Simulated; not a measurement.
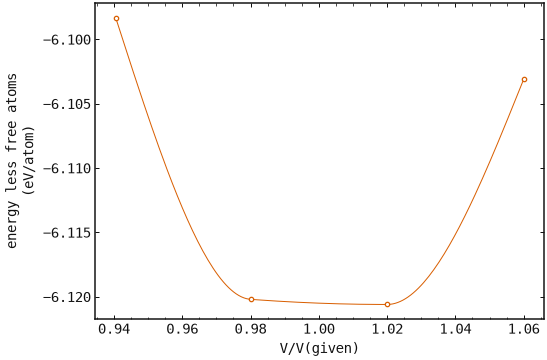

The figure shows the energy less free atoms against V/V(given) for ZrSe₂, space group P-3m1 (No. 164) (cell built by us, not taken from a database).

Structure:
```
CELL_PARAMETERS angstrom
3.79720 0.00000 0.00000
-1.89860 3.28850 0.00000
0.00000 0.00000 6.79280
ATOMIC_POSITIONS crystal
Zr 0.00000 0.00000 0.00000
Se 0.33333 0.66667 0.23319
Se 0.66667 0.33333 0.76681
```

Calculation: periodic Kohn-Sham DFT of a crystal at fixed atoms, scaled to the stated factor times the given cell; pressure positive in compression, energy less spherical unpolarised free atoms. Level: PBE.

method all-electron LAPW; relativity scalar; k mesh 11×11×6; occupations Fermi–Dirac; smearing width 0.08 eV; basis error target 1 (meV/atom); nucleus Gaussian.

V(given) is 28.27 Å³/atom.

From this curve and the settings, what does the calculation give for the pressure at the same points?

The pressure falls from 4.894 GPa at V/V(given) 0.941 to −3.581 GPa at 1.060, and changes sign near 1.001.

| V/V(given) | pressure (GPa) |
| --- | --- |
| 0.941 | 4.894 |
| 0.980 | 1.506 |
| 1.020 | −1.296 |
| 1.060 | −3.581 |

Caveats: small gap, it may come from the mesh; the atomic fractions, and in a volume scan the shape, are frozen while scaling, which makes layered, chain and framework solids too stiff.

Run times: 4 timed runs behind this (inputs of 3 atoms) took 2.1 to 2.3 min of wall time each, on one thread of Intel Xeon at 2.5 GHz (Skylake/Cascade Lake). Launch command: `dft run input.yaml --threads 1 --pin off --max-ram 4096MiB --backend cpu --events-out ev --progress --plain --runs-dir out`. The hosts were shared, so the times are rough. The program was a development build.
